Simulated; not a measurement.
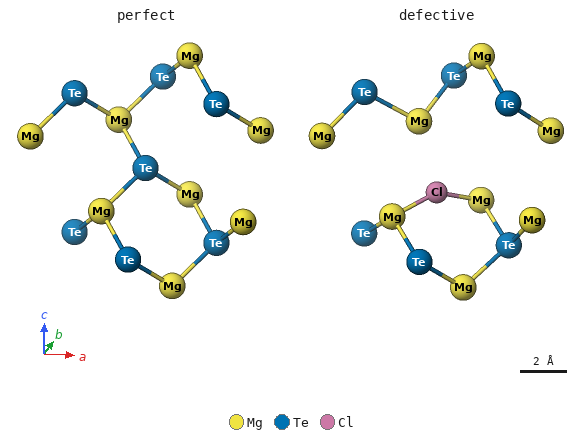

Left: perfect MgTe. Right: the same region with one point defect, after relaxing the atoms in a supercell of 64 sites. The picture is a ball-and-stick view of the atoms within 5.4 Å of one point, in a slice 4.2 Å thick across the line of sight, seen from a free direction.

These are results of DFT, PBEsol, PAW, plane waves, not measurements. (plane-wave cutoff 420 eV; k-point mesh 1 × 1 × 1; mesh shifted by (0.25, 0.25, 0.25); no spin polarisation) Fermi-Dirac smearing of 0.01 eV. A uniform background neutralises the charged cell. The axes drawn are those of the host's conventional cell.

Which defect is it?

A tellurium atom is replaced by chlorine.

The charge state of the cell is −1.

What does the relaxation do around it?

In the host the Te atom has 4 Mg at 2.79 Å; the Cl atom ends with 2 Mg at 2.41 Å. Of the host's atoms, a magnesium atom moves furthest from its site, by 0.83 Å. The Cl atom itself moves about 1.13 Å from where it was put, the exact value depending on how a shift of the host is counted.

Limits of the set-up: the cell is charged, on a uniform background, and energies carry no finite-size correction.

Run time: the PBEsol relaxation behind this (64 atoms in its input) took 46 s of wall time on one NVIDIA GB300 GPU, with 8 threads of Arm Neoverse V2. Command: `dft run in.yaml --threads 8 --pin off --max-ram 118750MiB --runs-dir r --events-out ev --progress --plain --backend cuda --devices 0,`. The machine was shared, and the program was a development build.
